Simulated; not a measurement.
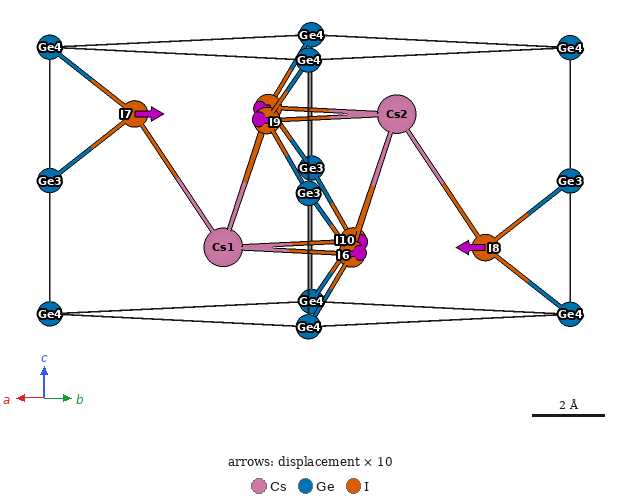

A relaxation of crystalline CsGeI3 (built on the KVCl3-194 type type). The starting structure is drawn; purple arrows show the displacements (the part carried along by the change of the cell is left out), magnified 10 times.

Style: ball-and-stick. Shown: the cell of the calculation, from a free direction.

These are results of DFT, PBEsol, plane waves, PAW, not measurements.

The input:
```yaml
crystal:
  lattice:
    - [8.35614291, 0.0, 0.0]
    - [-4.17807145, 7.23663204, 0.0]
    - [0.0, 0.0, 7.44391874]
  atoms:
    - { symbol: Cs, position: [0.66666667, 0.33333333, 0.25] }
    - { symbol: Cs, position: [0.33333333, 0.66666667, 0.75] }
    - { symbol: Ge, position: [0.0, 0.0, 0.5] }
    - { symbol: Ge, position: [0.0, 0.0, 0.0] }
    - { symbol: I, position: [0.3257619, 0.16288095, 0.75] }
    - { symbol: I, position: [0.6742381, 0.83711905, 0.25] }
    - { symbol: I, position: [0.83711905, 0.16288095, 0.75] }
    - { symbol: I, position: [0.16288095, 0.83711905, 0.25] }
    - { symbol: I, position: [0.83711905, 0.6742381, 0.75] }
    - { symbol: I, position: [0.16288095, 0.3257619, 0.25] }
kpoints:
  mp_grid: { grid: [6, 6, 6] }
hamiltonian:
  xc: pbesol
scf:
  occupations: { method: fermi_dirac, width: 0.03 }
relax:
  f_tol: 0.01
  cell: {}
  max_steps: 120
output:
  write_density: true
  write_potential: true
  elf: true
  volumetric_format: npy
```

Command:
```bash
dft run input.yaml --threads 4 --pin off --max-ram 4608MiB --backend cpu --events-out ev --progress --plain --runs-dir out
```

Atoms of which element are displaced furthest, and by how much?

Answer. Iodine: up to 0.083 Å, against 0.000 Å for caesium.

What happened in the run?

Answer. The largest moves relative to the cell, 0.083 Å, are those of I5, I6, I7, I8, I9 and I10. I6 goes along [−2 −1 0]. Cs and Ge stay in place. The volume changes by −9.5 %, with a = b 8.356 → 8.143 Å (−2.5 %), c 7.444 → 7.095 Å (−4.7 %). Among the contacts that change: Cs1–I5 4.465 → 4.239 Å, Cs1–I10 4.178 → 4.072 Å, Ge3–I10 3.003 → 2.969 Å. Bond angles that change, for instance: Ge3–I8–Ge4 76.6° → 73.4°, I5–Ge3–I8 94.4° → 92.0°, I5–Ge3–I7 85.6° → 88.0°. The space group stays P6_3/mmc (No. 194). Over 5 accepted moves (6 points after the start) the energy falls by 14.2 meV per atom. The largest force component goes from 0.016 to 0.00018 eV/Å. Pressure: −0.93 GPa at the start and 0.00 GPa at the end. At 1 point the geometry stayed and the basis and grid were re-selected for the new cell (energy shift of 0.4 meV per atom at most each time). Cost: 87 s on 4 threads of Arm Neoverse V2, with other jobs on the host, peak memory 1.7 GiB.
